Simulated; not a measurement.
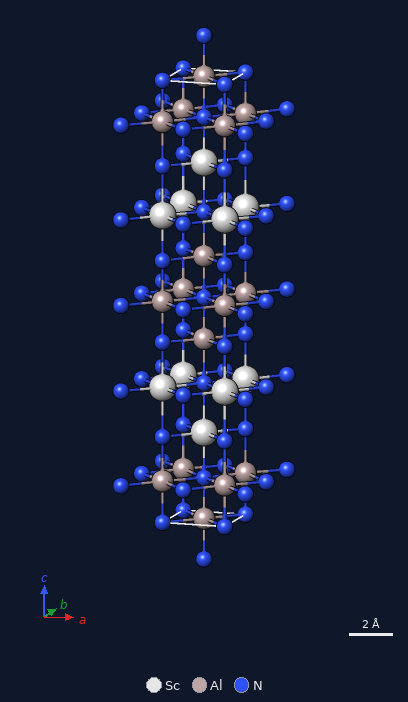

The structure (ball-and-stick view of the cell 2 times as large as that of the calculation, set on its symmetry axes, seen slightly off an axis; bonded neighbours outside the cell are drawn too). An atom can appear more than once, as a periodic image.

Single-point calculation, with input and output: Sc$_{2}$Al$_{3}$N$_{5}$

The run: single-point calculation of Sc$_{2}$Al$_{3}$N$_{5}$ (10 atoms in the cell). Method and program: DFT, PBE, plane waves, PAW, no spin polarisation.

The structure was made by a generator, so it may or may not be a known phase.

Output
```
Warning: basis.ecutwfc = 350 eV is below the records' recommended 420 eV, and the density's cutoff is lower with it unless basis.ecutrho_ratio is high enough to keep the records' density cutoff: compare with a run at a higher cutoff
Warning: scf.convergence.dr2_threshold = 1e-6 eV is looser than this run's default, which is 1e-7 eV or tighter. The error in the forces grows as the threshold's square root, so leave the key out unless less accurate forces are enough
Warning: output.stress: scf.convergence.dr2_threshold = 1e-6 eV is looser than the 1e-9 eV advised for a printed stress (1e-10 eV for each atom of the cell: 10). What an SCF threshold leaves in a stress goes as its square root, and in the free energy as the threshold itself, and one threshold admits the most on a small cell: of the crystals measured, under no hybrid functional and no lock of the moments, on runs that ended without the residual-converged pass, on stresses that held no estimate of that error, the worst erred by over 100 MPa in a component at 1e-7 eV an atom and by under 5 at 1e-10. Set scf.convergence.dr2_threshold to 1e-9 eV or tighter. The threshold is an SCF's pass mark: one that does not reach it within its budget of iterations ends unconverged, or closes short of it on a stop that the run arms, and scf.convergence.dr2_threshold's page says what that costs each kind of run
basis.fft_grid_basis auto: the FFT boxes are laid along the combinations [[1, 0, 1], [0, 1, 1], [0, 0, 1]] of the cell's own vectors, 3.057, 3.057 and 10.728 Å long. The dense box has 20×20×72 points. Along the cell's own vectors, as sized, it would have 72×72×72, 12.96 times as many. Of the 16 symmetry operations that the crystal satisfies within crystal.symmetry.tolerance (time reversal apart; of a slab, those that keep its plane) the dense box along the cell's own vectors carries 16, and the one as laid loses 12 of those. basis.fft_grid_basis: typed keeps the cell's own vectors: state it where this run's energies or levels are differenced outside the engine with another run's, or held beside a run that keeps those vectors.
Engine: dft, x86_64-unknown-linux-gnu
Pseudopotentials: kind: paw
Pseudopotential: Sc, paw, valence charge 11, recommended cutoff 420 eV (normal), Sc.paw
Pseudopotential: Al, paw, valence charge 3, recommended cutoff 420 eV (normal), Al.paw
Pseudopotential: N, paw, valence charge 5, recommended cutoff 420 eV (normal), N.paw
Functional definition: PBE
  parameter kappa = 0.804
  parameter beta = 0.06672455060314922
  exchange = pbe_x(kappa = kappa, mu = beta*pi^2/3)
  correlation = pbe_c(beta = beta)
Crystal: 10 atoms, lattice volume = 98.192 Å³
Basis set: ecut = 350 eV, 1469 PW (Γ), FFT grids on a1+a3, a2+a3, a3, exchange–correlation on 40×40×144 points (8 copies of the dense FFT grid, shifted against one another)
Bands: 38, of which v1, the nominal top of the filled ones, is band 28 counted from 1 (27 counted from 0)
Symmetry: 16 space group operations
Space group: I4/mmm (ITA 139), of the structure as read, at distance tolerance 4.6e-5 Å
k-points: 349 of 4096
Non-local potential: Sc, projectors of the file, l = 0: 3, l = 1: 2, l = 2: 3, l = 3: 1
Non-local potential: Al, projectors of the file, l = 0: 2, l = 1: 2, l = 2: 1
Non-local potential: N, projectors of the file, l = 0: 2, l = 1: 2, l = 2: 1
PAW form: soft (Blöchl's): semilocal exchange-correlation on the pseudo side does not see the compensation charge
PAW one-centre angular grid: Sc, 590 points (default); XC on 64 Gauss nodes
PAW one-centre angular grid: Al, 110 points (default); XC on 64 Gauss nodes
PAW one-centre angular grid: N, 110 points (default); XC on 64 Gauss nodes
Initial density: superposition of atomic densities (neutral atoms: chi_scale 0, normalization atom), corrected by the library's trained network
Initial wavefunctions: pseudopotential atomic-orbital guess
Functional: x = pbe(κ = 0.804, μ = 0.2195149727645171), c = pbe(β = 0.06672455060314922)
SCF iter   1: F=—  HF=-7817.701450 eV  |F-HF|=—  |Δ(HF+E_count)|=         —  Δρ=3.85e-3  dr2=3.72e-2  ethr=1.77e-3  ⟨swp⟩=7.0  Hψ=60897  notcnv=0  defer=45
preconditioner: auto → Resta (q_TF=auto, 2.485 Å⁻¹)  ε∞=5.9  [insulator: Δε(μ)=0.351 eV  Ē_g=10.724 eV  σ=0.010 eV  W_gap=1.00  n_scr=24 (ndim 8)  ℏωp=23.7 eV  f_vac=0.000  D(μ)=0.00/eV (n_scr^D=0)  ε∞_Penn≈5.9]
SCF iter   2: F=—  HF=-7817.697816 eV  |F-HF|=—  |Δ(HF+E_count)|=   3.63e-3  Δρ=2.03e-3  dr2=9.28e-3  ethr=6.64e-5  ⟨swp⟩=2.4  Hψ=18495  notcnv=0  defer=1057
SCF iter   3: F=—  HF=-7817.697382 eV  |F-HF|=—  |Δ(HF+E_count)|=   4.34e-4  Δρ=9.80e-4  dr2=1.18e-3  ethr=1.66e-5  ⟨swp⟩=2.7  Hψ=19249  notcnv=0  defer=855
automatic band count: iteration 3 solves 37 bands in place of 38: the levels show a gap, and the empty bands left out lie too high to hold charge; the band table lists the bands solved (type scf.n_extra_bands for more)
SCF iter   4: F=—  HF=-7817.697168 eV  |F-HF|=—  |Δ(HF+E_count)|=   2.14e-4  Δρ=3.83e-4  dr2=1.09e-4  ethr=2.11e-6  ⟨swp⟩=2.0  Hψ=20410  notcnv=0  defer=855
SCF iter   5: F=—  HF=-7817.697272 eV  |F-HF|=—  |Δ(HF+E_count)|=   1.04e-4  Δρ=8.70e-5  dr2=6.03e-6  ethr=1.94e-7  ⟨swp⟩=2.0  Hψ=18223  notcnv=0  defer=855
SCF iter   6: F=-7817.697271 eV  HF=-7817.697272 eV  |F-HF|=2.90e-7  |Δ(HF+E_count)|=   2.75e-7  Δρ=2.72e-5  dr2=6.04e-7  ethr=1.79e-9  ⟨swp⟩=8.8  Hψ=55199  notcnv=0
SCF 1 converged in 6 iterations: F = -7817.697271 eV  dr2 = 6.04e-7
  greatest PAW one-centre occupation: 0.998 electrons in one spin orbital (limit 2), on the Sc atom at site 1 (counted from 0), in its partial waves of l = 0
```

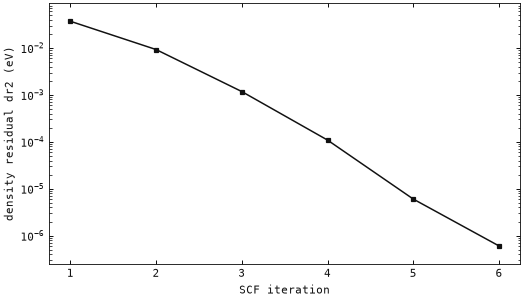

Convergence of the self-consistent field: density residual dr2 against the SCF iteration. The residual falls at every step.

```
SCF converged after 6 iterations
Free energy (F): -7817.697271 eV
Harris-Foulkes:  -7817.697272 eV  (|F-HF|=2.90e-7)
Internal energy: -7817.697271 eV  (E = F + TS)
E sigma→0 (E₀):  -7817.697271 eV
Fermi energy:    11.746364 eV
--- Per-component energies (eV) ---
  E_band       = -98.291842
  E_kinetic    = 1274.246030
  E_local      = -3188.287053  (includes V_loc(G=0)·N_el)
  E_nonlocal   = 409.717708
  E_hartree    = 1242.894575
  E_xc         = -642.046999
  E_vxc        = -745.873246  (∫ρ·V_xc dr)
  E_paw        = -3945.901916  (= ΣΔE_a)
  E_vpaw       = -333.890615  (= ΣTr[D̂ρ^β])
  E_aug_tail   = 0.000842  (compensation charges beyond the density's cutoff)
  E_ewald      = -2968.320459
  E_smearing   = -0.000000  (= −TS)
  E_closure    = -0.000000  (closes the sum)
  Σ components = -7817.697271   (vs F -7817.697271, Δ=0.00e0)
--- Forces (eV/Å), atoms counted from 1 ---
  atom   1  Sc     0.00000000     0.00000000    -0.00688508
  atom   2  Sc     0.00000000    -0.00000000     0.00688508
  atom   3  Al     0.00000000     0.00000000     0.01084633
  atom   4  Al     0.00000000     0.00000000    -0.01084633
  atom   5  Al     0.00000000     0.00000000     0.00000000
  atom   6  N      0.00000000     0.00000000    -0.00635624
  atom   7  N      0.00000000    -0.00000000     0.00635624
  atom   8  N      0.00000000     0.00000000    -0.00063689
  atom   9  N     -0.00000000     0.00000000    -0.00000000
  atom  10  N      0.00000000    -0.00000000     0.00063689
  max |Σ_I F_I| component: 2.60e-18 eV/Å
--- Stress (GPa, compression-positive) ---
        0.177520       0.000000      -0.000000
        0.000000       0.177520      -0.000000
       -0.000000      -0.000000       0.019599
  P = ⅓ Tr σ = 0.1249 GPa (1.249 kbar)
--- Band table (eV; the first three rows and the last of 349) ---
  k-point 0: bands = ["-36.4473", "-36.3825", "-15.3799", "-15.0820", "-14.9466", "-14.9466", "-14.8516", "-14.8516", "-4.8436", "-3.5639", "-2.7929", "-1.9728", "-1.4651", "5.8063", "6.9039", "8.2264", "8.3892", "8.6923", "8.6923", "9.5524", "9.5524", "10.7011", "10.7011", "10.9882", "10.9882", "11.0657", "11.5988", "11.5988", "11.8959", "12.8947", "15.1938", "15.1956", "15.1956", "15.8990", "15.9169", "16.3176", "16.4018"]
  k-point 1: bands = ["-36.4421", "-36.3797", "-15.3728", "-15.0984", "-14.9637", "-14.9500", "-14.8783", "-14.8660", "-4.7559", "-3.4878", "-2.6999", "-1.8979", "-1.4423", "5.8573", "6.7513", "7.8346", "8.1870", "8.4388", "8.8619", "9.3136", "9.8086", "10.4815", "10.5151", "10.5789", "10.6075", "10.9365", "11.0613", "11.4119", "12.5126", "13.3428", "15.0717", "15.3198", "15.4935", "16.0676", "16.3471", "16.5231", "16.7440"]
  k-point 2: bands = ["-36.4271", "-36.3716", "-15.3540", "-15.1408", "-15.0121", "-14.9602", "-14.9480", "-14.9070", "-4.4977", "-3.2692", "-2.4537", "-1.7063", "-1.3850", "5.9920", "6.4484", "7.1885", "7.7619", "7.8209", "8.7508", "9.0977", "9.5145", "9.7372", "10.0117", "10.0594", "10.3958", "10.4317", "10.6460", "11.0902", "13.5658", "14.2591", "14.7387", "15.7030", "16.1161", "16.3739", "16.6146", "16.8762", "17.0073"]
  k-point 348: bands = ["-36.4474", "-36.3825", "-15.3798", "-15.0821", "-14.9466", "-14.9466", "-14.8516", "-14.8516", "-4.8146", "-3.7325", "-2.3719", "-2.2394", "-1.4908", "5.9668", "6.9058", "7.3642", "8.6996", "8.6996", "9.5206", "9.5206", "9.8651", "10.1294", "10.6907", "10.6907", "11.1989", "11.1989", "11.3871", "11.3871", "11.8942", "12.8994", "15.2608", "15.2608", "15.2759", "15.8988", "16.3174", "16.4230", "16.6890"]
```

The run was set up as follows.

The input
```yaml
crystal:
  lattice:
    - [-1.5284433502, 1.5284433502, 10.5079405025]
    - [1.5284433502, -1.5284433502, 10.5079405025]
    - [1.5284433502, 1.5284433502, -10.5079405025]
  atoms:
    - { symbol: Sc, position: [0.305466614, 0.305466614, 0.0] }
    - { symbol: Sc, position: [0.694533386, 0.694533386, 0.0] }
    - { symbol: Al, position: [0.9063137188, 0.9063137188, 0.0] }
    - { symbol: Al, position: [0.0936862812, 0.0936862812, 0.0] }
    - { symbol: Al, position: [0.5, 0.5, 0.0] }
    - { symbol: "N", position: [0.8064071451, 0.8064071451, 0.0] }
    - { symbol: "N", position: [0.1935928549, 0.1935928549, 0.0] }
    - { symbol: "N", position: [0.5921769047, 0.5921769047, 0.0] }
    - { symbol: "N", position: [0.0, 0.0, 0.0] }
    - { symbol: "N", position: [0.4078230953, 0.4078230953, 0.0] }
basis:
  ecutwfc: "350 eV"
kpoints:
  mp_grid: { grid: [16, 16, 16] }
hamiltonian:
  xc: pbe
scf:
  occupations: { method: gaussian, width: 0.01 }
  convergence: { dr2_threshold: 1.0e-06 }
output:
  forces: true
  eigenvalues: true
  stress: true
```

Launched with:
```bash
dft run input.yaml --threads 4 --pin off --max-ram 8192MiB --backend cpu --events-out ev --progress --plain --runs-dir out
```

Results in brief

| quantity | value |
| --- | --- |
| outcome | converged |
| space group (tolerance 0.01 Å) | I4/mmm (139) |
| electrons treated | 56 |
| free energy | −7817.6973 eV |
| Fermi energy | 11.746 eV |
| gap on the k-point mesh | 0.30 eV |
| pressure | 0.12 GPa |
| largest force (length of the vector) | 0.011 eV/Å |
| hardware | 4 threads of Intel Xeon @ 2.50GHz (Skylake/Cascade Lake), 189 GiB of memory available, shared host |
| wall time | 28 s (CPU time 1.8 min) |
| peak memory | 0.95 GiB |

Remarks

Settings noted for this run: basis.ecutwfc set to 350 eV (from 420); scf.convergence.dr2_threshold set to 1e-06. These settings are looser than, or depart from, a standard set-up, so the numbers are not reference values for this system. The program warns: the cutoff is below the recommended one; the SCF threshold is loose for the printed forces; the SCF threshold is looser than advised for the printed stress. The mesh needn't hold the band edges, so the true gap of this method can differ.
